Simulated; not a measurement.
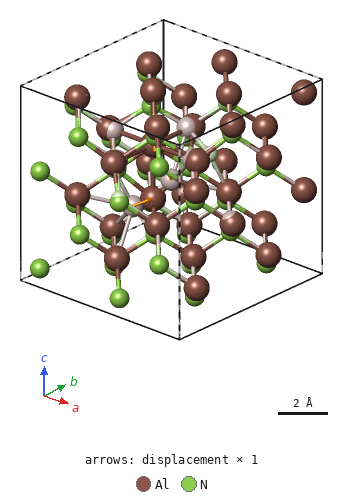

This is a relaxation of a defect cell of composition Al33N32. The starting structure is drawn faded, the final one solid; orange arrows show the displacements, at their true length.

The picture is a ball-and-stick view of the cell of the calculation (origin shifted), seen from a free direction.

All numbers below come from an electronic-structure code, DFT, PBEsol, PAW, plane waves. Set-up: plane-wave cutoff 420 eV; k-point mesh 1 × 1 × 1; mesh shifted by (0.25, 0.25, 0.25); collinear spin; atoms relaxed in a fixed cell; force threshold 0.03 eV/Å; at most 80 steps.

Atoms of which element are displaced furthest, and by how much?

Answer. Aluminium: up to 1.77 Å, against 1.00 Å for nitrogen.

Describe the change and its energy.

Answer. The atom that moves furthest is an Al atom (1.77 Å along [−1 −1 3]). Largest moves by element: Al 1.77 Å, N 1.00 Å. The cell stays as it was. Near-neighbour distances that change, for instance: Al–N 3.879 → 2.030 Å, Al–Al 3.901 → 2.419 Å, Al–Al 2.382 → 3.806 Å, Al–N 3.241 → 1.833 Å. New near contacts form: Al–Al (3.22 → 2.42 Å), Al–Al (3.90 → 2.42 Å), Al–N (2.41 → 1.83 Å), Al–N (3.22 → 1.83 Å). Near contacts open: Al–Al (2.34 → 3.12 Å), Al–Al (2.38 → 3.81 Å). Among the angles between lasting bonds that change: Al–N–Al 78.7° → 179.9°, Al–Al–N 77.3° → 119.4°, Al–Al–Al 131.6° → 90.0°. Over 22 accepted moves (23 points after the start) the energy falls by 7.477 eV per cell of the calculation. The largest force component goes from 3.9 to 0.0053 eV/Å. The line search rejected the trial step at point 13 of the run, counted from 0. The program noted that the starting moments weren't kept. The run took 2.3 min on 8 threads of Intel(R) Xeon(R) 6975P-C, peak memory 1.8 GiB.
